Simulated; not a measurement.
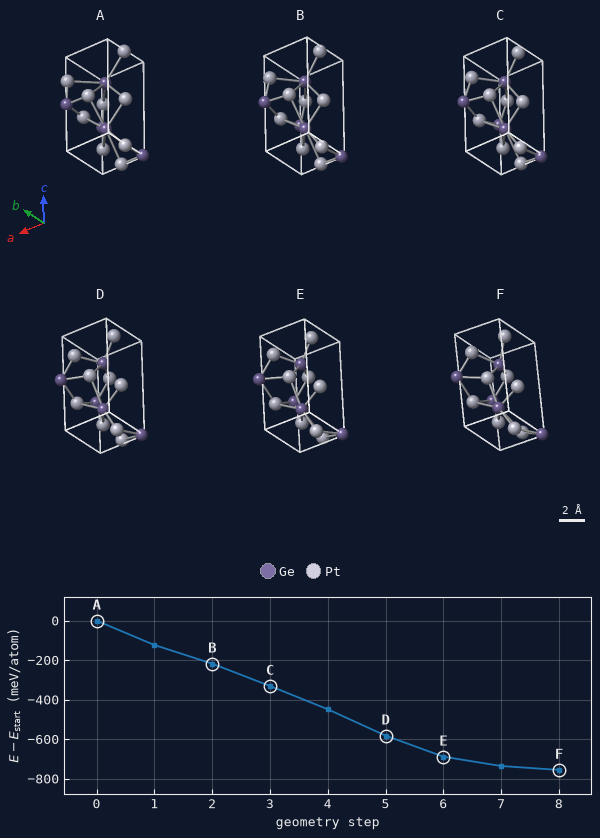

Frames of a relaxation of crystalline Ge₂Pt₃ (a generated structure, set up in P1) (coarse preliminary run), marked on the history of the run. Style: ball-and-stick. Shown: the cell of the calculation, from a free direction.

Level of theory: DFT PBE, scalar-relativistic, plane waves, PAW. Set-up: plane-wave cutoff 420 eV; k-point mesh 6 × 6 × 4; occupations gaussian; smearing width 0.2 eV; no spin polarisation; cell and atoms relaxed; force threshold 0.025 eV/Å; at most 60 steps.

Question: Describe the path.

Answer: The run was cut off at its time limit before it had confirmed the relaxation, so the last structure need not be the relaxed one. The atom that moves furthest relative to the cell is a Pt atom (1.19 Å roughly along [−3 −1 1]). Largest moves by element: Pt 1.19 Å, Ge 0.52 Å. Cell: a 4.575 → 4.706 Å (+2.9 %), b 4.697 → 4.428 Å (−5.7 %), c 9.136 → 8.930 Å (−2.3 %), α 89.2° → 81.7°, β 89.3° → 83.2°, γ 91.0° → 86.0°. Volume −7.0 %. Near-neighbour distances that change, for instance: Ge–Pt 3.317 → 4.375 Å, Ge–Pt 3.269 → 2.424 Å, Ge–Pt 3.233 → 2.427 Å, Ge–Pt 3.245 → 2.454 Å. Bond angles that change, for instance: Ge–Pt–Ge 171.6° → 106.8°, Ge–Pt–Ge 173.6° → 122.3°, Pt–Ge–Pt 173.6° → 122.3°. The space group stays P1 (No. 1). After 8 geometry steps the energy has fallen by 756 meV per atom. Largest force component: 2.7 eV/Å at the start, 0.32 eV/Å at the end. Pressure: 6.73 GPa at the start and 0.96 GPa at the end. From step 0 to 2: a Pt atom moves most (0.37 Å), volume +4.4 %, energy −218 meV per atom. From step 2 to 3: a Pt atom moves most (0.20 Å), volume −0.3 %, energy −113 meV per atom. From step 3 to 5: Pt atoms move most (0.38 Å), volume −3.0 %, energy −251 meV per atom. From step 5 to 6: a Pt atom moves most (0.19 Å), volume −3.7 %, energy −107 meV per atom. From step 6 to 8: Ge and Pt atoms move most (0.37 Å), volume −4.3 %, energy −67.3 meV per atom.

```
step  E − E(0), meV/atom  largest force component, eV/Å  pressure, GPa  volume, Å³/atom
   0                0.00                         2.6920           6.73           19.622
   1             -123.15                         1.1418          -0.57           20.461
   2             -217.59                         1.5583          -1.60           20.493
   3             -330.58                         1.5884          -2.42           20.436
   4             -448.43                         2.1923          -3.27           20.326
   5             -581.80                         1.6687          -2.53           19.822
   6             -688.30                         0.7718          -0.06           19.086
   7             -735.71                         0.5793           0.19           18.685
   8             -755.61                         0.3171           0.96           18.257
```

Cost: the PBE cell relaxation behind this (10 atoms in its input) was stopped at its time limit after 9 min of wall time on one thread of AMD EPYC 9R45 (Zen 5), with a peak memory of 1.2 GiB. Launch command: `dft run input.yaml --threads 1 --pin off --max-ram 2560MiB --backend cpu --events-out ev --progress --plain --runs-dir out`. The host was shared with other jobs. The program was a development build.
